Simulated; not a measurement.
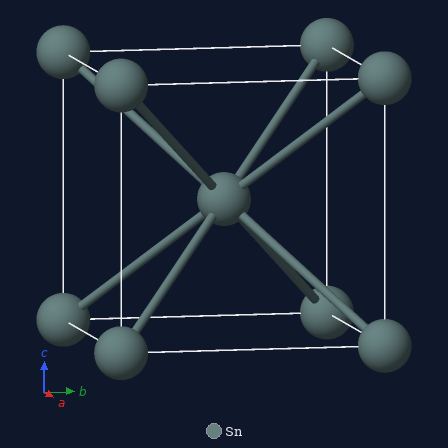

System: Sn, space group Im-3m (No. 229). The picture shows the conventional cell.

The given structure:
```
CELL_PARAMETERS angstrom
-1.91704 1.91704 1.91704
1.91704 -1.91704 1.91704
1.91704 1.91704 -1.91704
ATOMIC_POSITIONS crystal
Sn 0.00000 0.00000 0.00000
```

One of the inputs:
```
crystal:
  lattice:
    - [-1.8911305927, 1.8911305927, 1.8911305927]
    - [1.8911305927, -1.8911305927, 1.8911305927]
    - [1.8911305927, 1.8911305927, -1.8911305927]
  atoms:
    - { symbol: Sn, position: [0.0, 0.0, 0.0] }
hamiltonian:
  xc: revpbe
  pseudopotentials:
    kind: paw
    paw:
      Sn: "pseudopotentials/Sn.paw"
basis:
  ecutwfc: 420
  fft_grid_basis: typed
kpoints:
  mp_grid: { grid: [13, 13, 13], shift: [0, 0, 0] }
magnetization:
  spin_polarized: false
scf:
  occupations: { method: fermi_dirac, width: 0.1 }
  lower_state_search: "off"
output:
  stress: true
```

Calculation: plane-wave DFT, scalar-relativistic PAW made under PBE with cores redone for the functional, no dispersion; the given relaxed cell is scaled uniformly, energy at zero smearing counts from the unscaled cell, pressure at the given Fermi-Dirac smearing is positive in compression. Level: revPBE, no spin polarisation.

```json
{"setting": "wave cutoff", "value": "420 eV"}
{"setting": "smearing width", "value": "0.1 eV"}
{"setting": "k mesh", "value": "13×13×13"}
```

V(given) is 28.18 Å³/atom.

Predict the energy change per atom and pressure against V/V(given). The V/V(given) takes the values 0.88, 0.92, 0.96, 1.00, 1.04, 1.08, 1.12.

A third-order Birch–Murnaghan fit gives V0 = 28.34 Å³/atom, B0 = 43.4 GPa and B′ = 4.6. The energy change per atom is 76.94 meV at V/V(given) 0.88 and 40.34 meV at 1.12; the lowest computed point is at V/V(given) 1.00 (0.00 meV). The pressure falls from 7.96 GPa at V/V(given) 0.88 to −3.66 GPa at 1.12, and changes sign near 1.01.

```json
{"V/V(given)": "0.88", "energy change per atom (meV)": "76.94", "pressure (GPa)": "7.96"}
{"V/V(given)": "0.92", "energy change per atom (meV)": "32.76", "pressure (GPa)": "4.77"}
{"V/V(given)": "0.96", "energy change per atom (meV)": "8.50", "pressure (GPa)": "2.24"}
{"V/V(given)": "1.00", "energy change per atom (meV)": "0.00", "pressure (GPa)": "0.25"}
{"V/V(given)": "1.04", "energy change per atom (meV)": "4.02", "pressure (GPa)": "-1.35"}
{"V/V(given)": "1.08", "energy change per atom (meV)": "18.09", "pressure (GPa)": "-2.63"}
{"V/V(given)": "1.12", "energy change per atom (meV)": "40.34", "pressure (GPa)": "-3.66"}
```

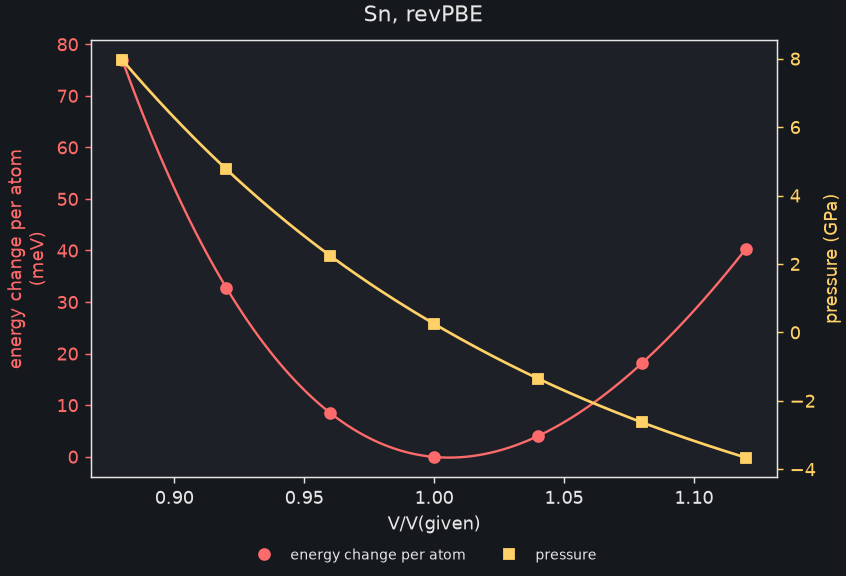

Cost: 7 timed runs behind this (revPBE equation of state) took 1 to 1.6 s of wall time each (median 1.1 s), on 2 threads (processor not recorded). The program was a development build.
